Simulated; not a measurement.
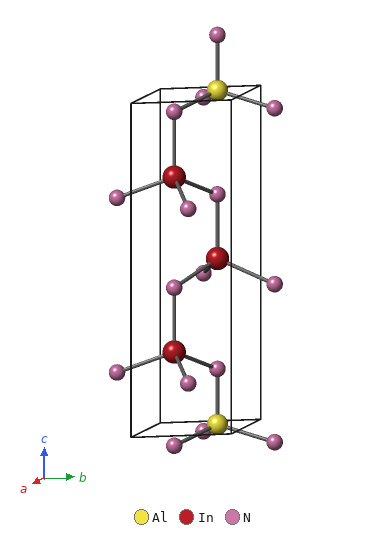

Shown here is a ball-and-stick view of the crystal, taken slightly off an axis. The conventional unit cell is drawn as a box. Some atoms of the next cells are drawn as well.

AlIn₃N₄, space group P3m1 (No. 156), a = 3.43 Å, b = 3.43 Å, c = 11.21 Å, α = 90.00°, β = 90.00°, γ = 120.00°.

Results below were computed with difference of finished runs, DFT, PBE0, plane waves, PAW; the settings were a kinetic-energy cutoff of 420 eV.

### Is it conducting or gapped at this level?

A semiconductor at this level, with a gap of 1.90 eV.

Starting structure: a structure type filled with these elements by a generator (whether the compound takes this form wasn't checked). Earlier steps of the study may have refined or changed the cell and positions. A calculation with the program used it as input.
